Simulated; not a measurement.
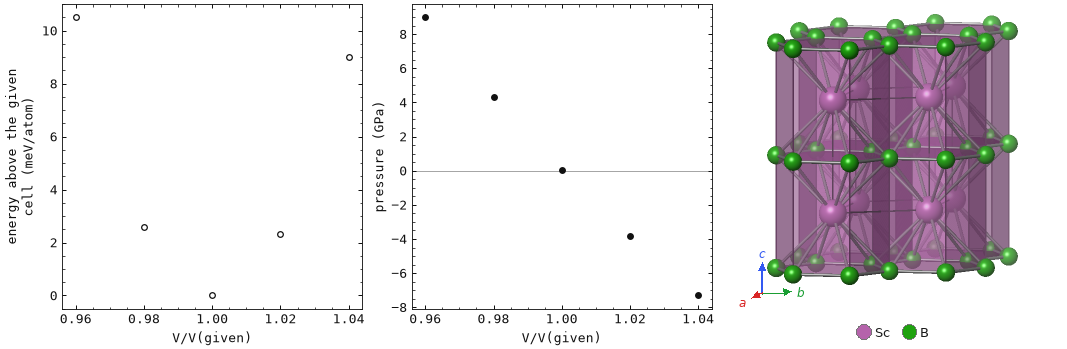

The plot gives the computed energy above the given cell and pressure against V/V(given) for ScB₂, space group P6/mmm (No. 191) (cell built by us, not taken from a database). The conventional cell is drawn beside the plot.

Cell as given: a = 3.090 Å, b = 3.090 Å, c = 3.487 Å, α = 90.00°, β = 90.00°, γ = 120.00°; 3 atoms.

Computed with an electronic-structure code: plane-wave density functional theory, PAW datasets, Gaussian smearing 0.05 eV: equation of state, the given zero-pressure cell scaled in volume with shape and atoms relaxed (as far as symmetry leaves them free). Level: BLYP with D3(BJ), no spin polarisation. The state reached is without moments.

exact exchange fraction 0; fraction rule fixed; exchange screening 0 1/Å; wave cutoff 420 eV; k mesh 8×8×8.

V(given) is 9.61 Å³/atom.

Question: Where is the energy above the given cell lowest, and are there other minima?

Answer: The lowest computed point is at V/V(given) 1.00 (0.00 meV/atom), and no other minimum shows.

Question: Read off the course of the pressure.

Answer: It falls from 8.98 GPa at V/V(given) 0.96 to −7.31 GPa at 1.04, and changes sign near 1.00.

Question: What does the calculation give for the bulk modulus?

Answer: 202 GPa.

Question: What does the calculation give for the bulk modulus pressure slope?

Answer: 3.82.

Question: What does the calculation give for the gap on the k mesh?

Answer: 0 eV.

Run times: 5 of the runs behind this (inputs of 3 atoms) needed 1.4 s of wall time each, on 4 threads of Arm Neoverse V1. Launch command: `dft run input.yaml --threads 4 --pin off --max-ram 8192MiB --backend cpu --events-out ev --progress --plain --runs-dir out`. The hosts were shared, and the program was a development build.
